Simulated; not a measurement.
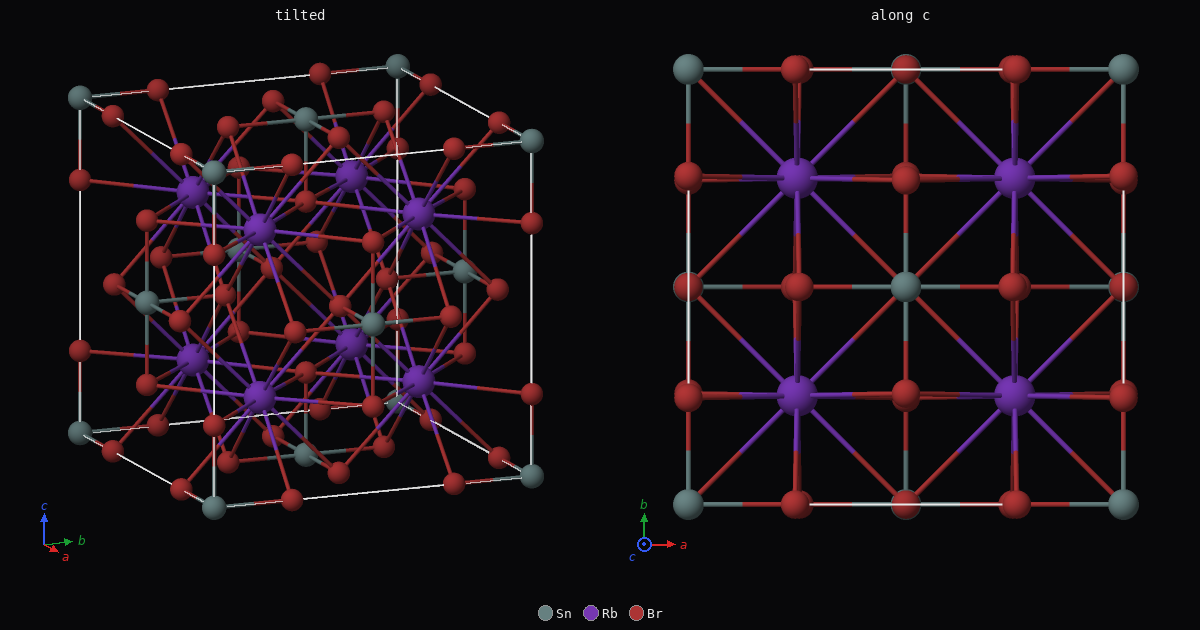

The crystal in a ball-and-stick representation, seen slightly off an axis and along the c axis. The parallelepiped is the conventional unit cell. Cell: a = 10.76 Å, b = 10.76 Å, c = 10.76 Å, α = 90.00°, β = 90.00°, γ = 90.00°.

The geometry is that of a generated cell, made by putting these elements into a known structure type (the compound may or may not exist in this form), without relaxation. It was the input of a calculation with the program.

### What is this?

Its composition is Rb2SnBr6. Space group Fm-3m (No. 225), lattice face-centred cubic. In the cell are 8 Rb, 4 Sn, 24 Br, which makes 4 formula units. About every Sn there are six Br in an octahedral arrangement at about 2.6 Å. Rb is linked to twelve Br in a cuboctahedral arrangement at about 3.8 Å. Each Br has four Rb and one Sn in a distorted square pyramidal arrangement (about 3.8 Å to Rb, 2.6 Å to Sn). With all bonds counted the structure is a three-dimensional framework. Leaving out the bonds to Rb, what remains is separate SnBr6 groups.

Setup: unnamed code, DFT, PAW plane waves, r2SCAN; 500 eV cutoff, k-points about 0.25 Å⁻¹ apart, Gaussian smearing of 0.023 eV, no spin polarisation.

### What does the calculation say: metal or gapped?

A semiconductor at this level, with a gap of 1.57 eV on the k-mesh.

### Give the Bader charge of each element.

Rb +0.88 e; Sn +1.78 e; Br -0.59 e.

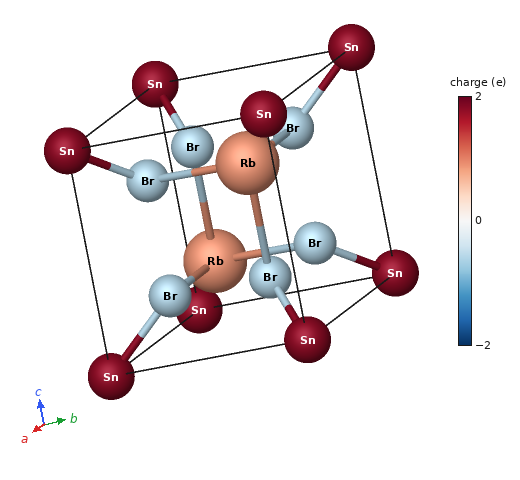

The atoms coloured by those charges. The run's cell of 9 atoms is drawn, so axes and origin can differ from the first picture.

### Has the structure come to rest?

No. The largest force is 0.14 eV/Å, on Br. The pressure is -0.3 GPa, so the cell would contract.

Timing: the run behind this (9 atoms in its input) took 1.7 min (wall time) on one thread (processor not recorded). The program was a development build.
